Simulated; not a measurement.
## Geometry relaxation of Hf2Au

- system: Hf2Au (3 atoms in the cell)
- method: DFT, PBE, all-electron LAPW, scalar-relativistic

It belongs to a series of runs on one base structure; here: cell and atoms relaxed, LAPW.

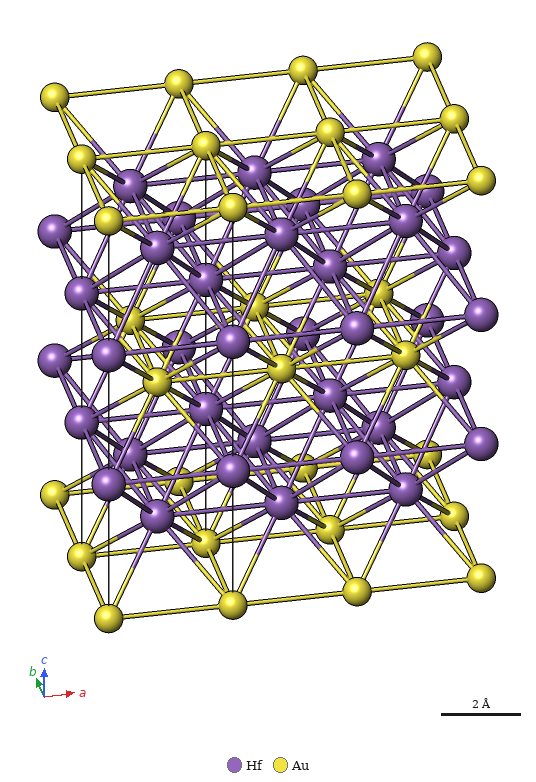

Figure 1. The structure as given in the input (ball-and-stick view of the cell 2 times as large as that of the calculation, set on its symmetry axes, repeated 3 × 2 × 1, seen at an oblique angle). Near neighbours in the crystal (not all of them lie inside the picture): Hf has 4 Au at 2.98 Å and 8 Hf at 3.08 to 3.25 Å; Au has 4 Au at 3.25 Å and 8 Hf at 2.98 Å.

The input
```yaml
crystal:
  lattice:
    - [-1.6254406707, 1.6254406707, 5.8625533239]
    - [1.6254406707, -1.6254406707, 5.8625533239]
    - [1.6254406707, 1.6254406707, -5.8625533239]
  atoms:
    - { symbol: Hf, position: [0.3376052107, 0.3376052107, 0.0] }
    - { symbol: Hf, position: [0.6623947893, 0.6623947893, 0.0] }
    - { symbol: Au, position: [0.0, 0.0, 0.0] }
kpoints:
  mp_grid: { grid: [16, 16, 16] }
scf:
  occupations: { method: fermi_dirac, width: 0.05 }
hamiltonian:
  xc: pbe
  pseudopotentials: { kind: all_electron, lapw: { basis_error: 0.0005 } }
output:
  forces: true
  stress: true
  eigenvalues: true
relax:
  f_tol: 0.005
  max_steps: 12
  cell: {}
```

Machine: 1 thread of Arm Neoverse V1, 24 GiB of memory available, shared host.

Launched with:
```bash
dft run input.yaml --threads 1 --pin off --max-ram 3072MiB --backend cpu --events-out ev --progress --plain --runs-dir out
```

Log
```
The last accepted step is kept in [file] (removed where the run ends without a failure and the disk answers)
LAPW: plane waves up to 8.454 Å⁻¹, error target 5.0e-4 eV per atom; small_component_spin mean_spin; Hf in spheres of 1.467 Å, 42 of its electrons in bands, Dirac shells []; Au in spheres of 1.428 Å, 43 of its electrons in bands, Dirac shells [] (how accurate: hamiltonian.pseudopotentials.lapw.basis_error, Limitations)
Engine: dft, aarch64-unknown-linux-gnu
Pseudopotentials: kind: all_electron
Pseudopotential: Hf, LAPW, valence charge 42, lapw/all_electron/scalar/gaussian/Hf, Koelling and Harmon's equation, gaussian nucleus
Pseudopotential: Au, LAPW, valence charge 43, lapw/all_electron/scalar/gaussian/Au, Koelling and Harmon's equation, gaussian nucleus
Functional definition: PBE
  parameter kappa = 0.804
  parameter beta = 0.06672455060314922
  exchange = pbe_x(kappa = kappa, mu = beta*pi^2/3)
  correlation = pbe_c(beta = beta)
Error: memory limit exceeded: the `scf loop` phase needs 3.11 GiB against the run's memory maximum of 3.00 GiB; largest carriers: full-potential states 1.17 GiB, full-potential basis 1.02 GiB, wavefunctions 0.51 GiB, unmodelled-tail allowance 0.28 GiB, density mixer 0.05 GiB; a smaller basis.ecutwfc or, where none is typed, a larger hamiltonian.pseudopotentials.lapw.basis_error lowers the `full-potential` rows, and so do fewer k-points and bands; wavefunction blocks cannot be spilled: the run varies the cell
with nothing else changed it takes a maximum of at least 3.11 GiB, with nothing to spare, and 3.43 GiB leaves up to a tenth: --max-ram 3.43GiB where that set the maximum, else more of the term that did, and with no share typed, where 3.43 GiB is over 0.88 of the host's memory or its container's limit, a share of 0.88 or more that holds the maximum too (--max-ram-frac F), where one does; The budget is ten elevenths of this run's memory maximum, which was set by `override`, `--max-ram`. Only more of that lifts it, as far as the next of its terms, where there is one: `probe`, the memory found free on the host or within its container's limit (plus what this process already holds); `hard-limit-fraction`, `--max-ram-frac`'s share of the host's memory or its container's limit, at most the whole. Or run on fewer --threads (every phase holds memory for each worker), or reduce the deck (k-points, bands, cutoff, basis.xc_grid; a resume cannot: its deck is fixed); --dry-run prints the memory plan (there is none under scf.eigensolver.kind: dense, nor of a phonons: deck that is refused for the q-mesh of its integrals; under relax.cell it leaves out what runs after the relaxation; the manual's page Python interface lists what else it leaves out, under The engine at run.memory_plan())
```

Outcome

| quantity | value |
| --- | --- |
| outcome | refused by the program |
| space group (tolerance 0.01 Å) | I4/mmm (139) |

What went wrong

The program refused the input: “memory limit exceeded: the `scf loop` phase needs 3.11 GiB against the run's memory maximum of 3.00 GiB; largest carriers: full-potential states 1.17 GiB, full-potential basis 1.02 GiB, wavefunctions 0.51 GiB, unmodelled-tail allowance 0.28 GiB, density mixer 0.05 GiB …”

Cost: the run behind this (3 atoms in its input) lasted 1.6 s of wall time on one thread of Arm Neoverse V1. The machine was shared, so the time is rough. The program was a development build.
